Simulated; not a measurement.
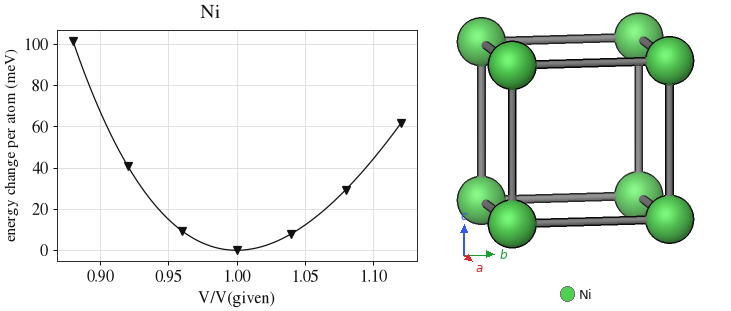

The figure shows the energy change per atom against V/V(given) for Ni, space group Pm-3m (No. 221). The conventional cell is drawn beside the plot.

Cell as given: a = 2.328 Å, b = 2.328 Å, c = 2.328 Å, α = 90.00°, β = 90.00°, γ = 90.00°; 1 atom.

Method: plane-wave DFT, scalar-relativistic PAW made under PBE with cores redone for the functional, no dispersion; the given relaxed cell is scaled uniformly, energy at zero smearing counts from the unscaled cell, pressure at the given Fermi-Dirac smearing is positive in compression. Level: PBE, spin-polarised. The state reached is ferromagnetic.

wave cutoff 420 eV; smearing width 0.05 eV; k mesh 15×15×15.

V(given) is 12.62 Å³/atom.

This calculation gives: equilibrium volume 12.62 Å³/atom and bulk modulus 137 GPa.

Now the level changes from PBE to r2SCAN, each curve being scaled from that level's own relaxed cell. The second calculation uses wave cutoff 500 eV. Predict the effect.

The equilibrium volume falls from 12.62 to 12.25 Å³/atom (−2.9 %) and the bulk modulus rises from 137 to 154 GPa (+12 %).

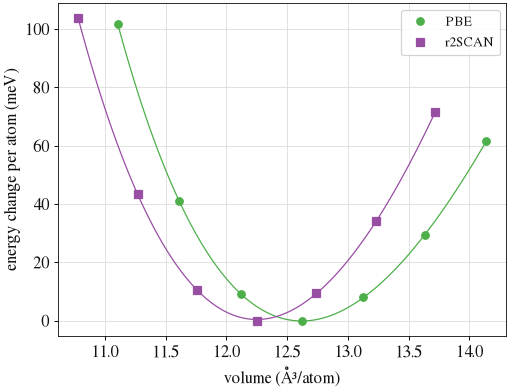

The two results together.

For both, limits of the calculation: search for a lower magnetic state is off.

V0 and the bulk modulus come from third-order Birch–Murnaghan fits.

Wall-clock times: PBE equation of state (7 runs), 6.9 to 10 s each; r2SCAN equation of state (7 runs), 14 to 35 s each. They ran on one thread of Intel Xeon Platinum 8259CL (Skylake/Cascade Lake). Launch command: `dft run input.yaml --threads 1 --pin off --max-ram 3584MiB --backend cpu --events-out ev --progress --plain --runs-dir out`. Each time covers all that its run computed. The hosts were shared, so the times are rough. The program was a development build.
